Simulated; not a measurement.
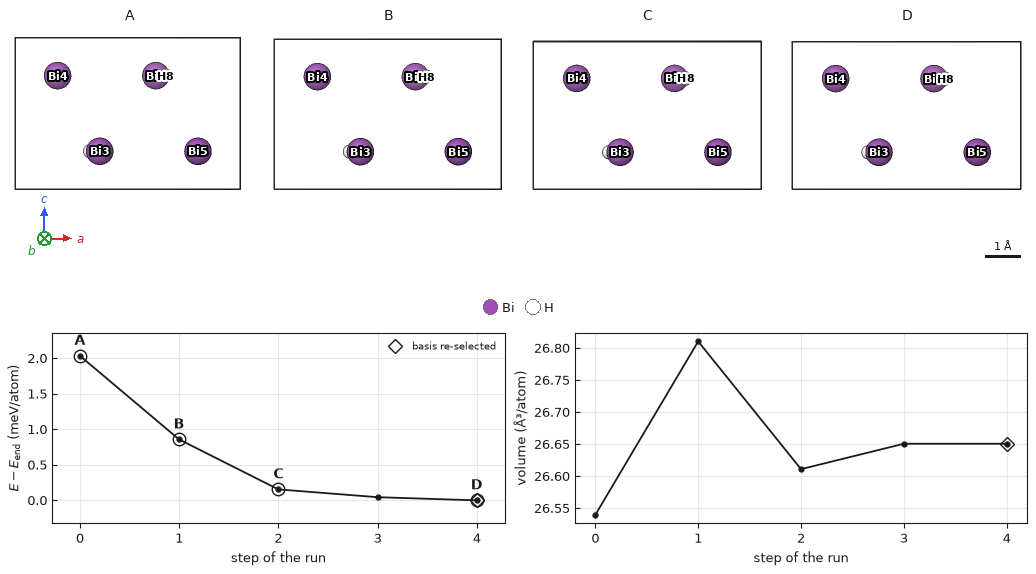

Frames of a relaxation of a crystal of Bi3H (built on the Ni3Sn (D0_19)_194 type), marked on the history of the run. A ball-and-stick model of the cell of the calculation, seen along the b axis.

Case: Ni3Sn (D0_19) type (P6_3/mmc, No. 194).

Computed with DFT PBE, scalar-relativistic, plane waves, PAW. Set-up: plane-wave cutoff 420 eV; k-point mesh 6 × 6 × 8; occupations gaussian; smearing width 0.1 eV; no spin polarisation; cell and atoms relaxed; force threshold 0.01 eV/Å; at most 80 steps.

Q: Describe the path.

A: The largest moves relative to the cell, 0.028 Å, are those of Bi atoms. H stays in place. Cell: a = b 7.491 → 7.606 Å (+1.5 %), c 4.369 → 4.256 Å (−2.6 %). Volume +0.4 %. The space group stays P6_3/mmc (No. 194). After 3 accepted moves (4 points after the start) the energy has fallen by 2.0 meV per atom. The largest force component goes from 0.058 to 0.0037 eV/Å. The pressure goes from 0.15 to 0.00 GPa. The SCF was repeated once at an unchanged geometry on a basis and grid sized afresh for the cell, which shifted the energy by less than 0.05 meV per atom at most. The run took 58 s on 1 thread of Intel(R) Xeon(R) 6975P-C (Granite Rapids), with other jobs on the host, peak memory 0.66 GiB. Energy changes below include the shifts from bases selected anew. From step 0 to 1: Bi atoms move most (0.02 Å), volume +1.0 %, energy −1.2 meV per atom. From step 1 to 2: volume −0.7 %, energy −0.7 meV per atom. From step 2 to 4: volume +0.1 %, energy −0.2 meV per atom.

```json
{"step": "0", "E − E(0), meV/atom": "0.00", "largest force component, eV/Å": "0.0575", "pressure, GPa": "0.15", "volume, Å³/atom": "26.540", "note": ""}
{"step": "1", "E − E(0), meV/atom": "-1.18", "largest force component, eV/Å": "0.0322", "pressure, GPa": "-0.27", "volume, Å³/atom": "26.810", "note": ""}
{"step": "2", "E − E(0), meV/atom": "-1.88", "largest force component, eV/Å": "0.0413", "pressure, GPa": "0.10", "volume, Å³/atom": "26.611", "note": ""}
{"step": "3", "E − E(0), meV/atom": "-1.99", "largest force component, eV/Å": "0.0037", "pressure, GPa": "0.00", "volume, Å³/atom": "26.651", "note": ""}
{"step": "4", "E − E(0), meV/atom": "-2.03", "largest force component, eV/Å": "0.0037", "pressure, GPa": "0.00", "volume, Å³/atom": "26.651", "note": "same geometry, new basis"}
```
